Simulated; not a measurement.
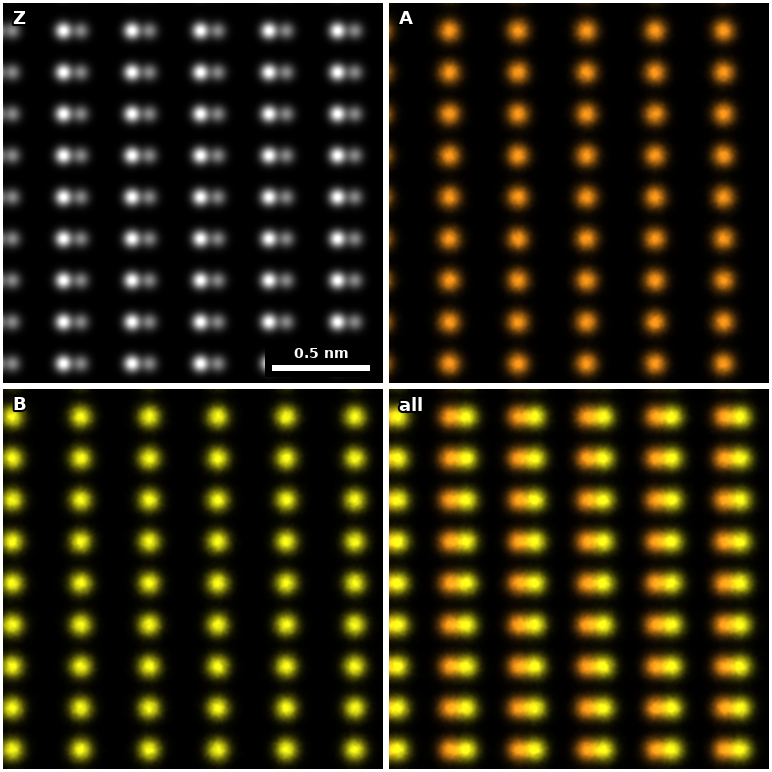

GaSb (P6_3mc, No. 186) along [210]. Panel Z: Simulation: incoherent imaging, intensity Z^1.7 per atom, probe width 0.63 Å, thin sample. The display is stretched by a gamma of 0.8; percentages refer to the linear signal. The other panels are simulated element maps (the number of atoms of one element along the beam, blurred by 0.9 Å, with counting noise; each on its own scale, no channelling); the last overlays them. Structure used: the input geometry of an electronic-structure calculation (not necessarily at equilibrium); the starting structure was generated, so it need not be a known form of this composition.

```xyz
4
Lattice="4.3236 0.0000 0.0000 -2.1618 3.7444 0.0000 0.0000 0.0000 7.1200" Properties=species:S:1:pos:R:3 pbc="T T T"
Ga    0.0000    2.4963    0.0032
Ga    2.1618    1.2481    3.5632
Sb    0.0000    2.4963    2.6668
Sb    2.1618    1.2481    6.2268
```

Which element does each lettered map show?

Answer. A: Sb, B: Ga. The projected cell (2.16 × 7.12 Å, 90°) holds 4 columns: 2 of Ga and 2 of Sb. No column is shared by two of the mapped elements.

Time and hardware: the HSE06 single point behind this (4 atoms in its input) needed 29 s of wall time on 4 threads (processor not recorded). Launch command: `dft run input.yaml --threads 4 --pin off --max-ram 3686MiB --backend cpu --events-out ev --progress --plain --runs-dir out`. The program was a development build.
